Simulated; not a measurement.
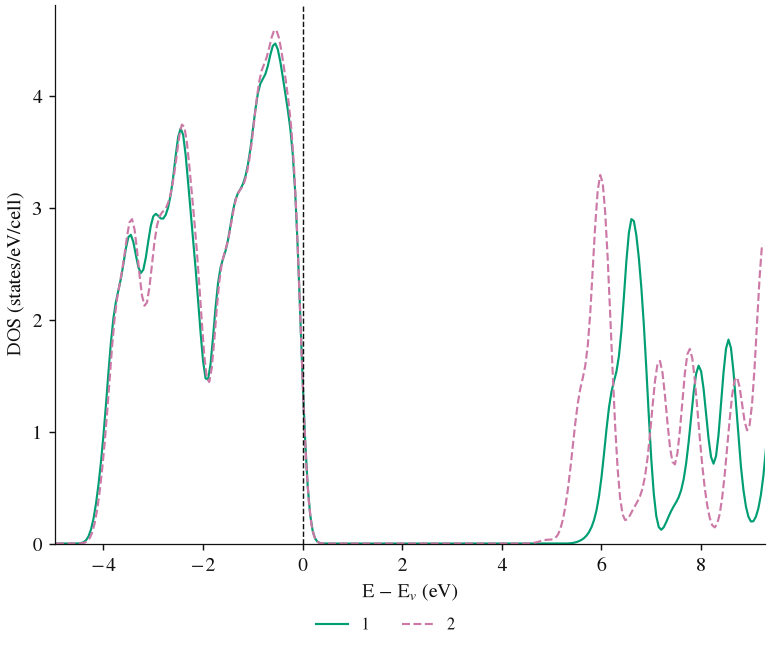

Total densities of states of MgCl2, space group R3m, 3 atoms in the cell, 3R (MoS2) bulk type, hydrostatic strain −2.5%, by two methods on the same cell. The curves are built from the levels of the k mesh with Gaussians 0.3 eV wide, which also blur the band edges. Each is counted from its own valence-band top.

> Which curve is which? The methods: r2SCAN, PBE.

1 is r2SCAN; 2 is PBE. r2SCAN gives a gap of 5.61 eV and PBE gives a gap of 4.81 eV.

Settings. r2SCAN: DFT, r2SCAN, plane waves, PAW, no spin polarisation, 8×8×8 k mesh, 500 eV cutoff. PBE: DFT, PBE, plane waves, PAW, no spin polarisation, 8×8×8 k mesh, 420 eV cutoff, Fermi-Dirac smearing of 0.02 eV.

Wall times with 3 atoms in the input: PBE single point, 11 s; r2SCAN single point, 17 s. They ran on 2 threads (processor not recorded). Each time covers all that its run computed. The program was a development build.
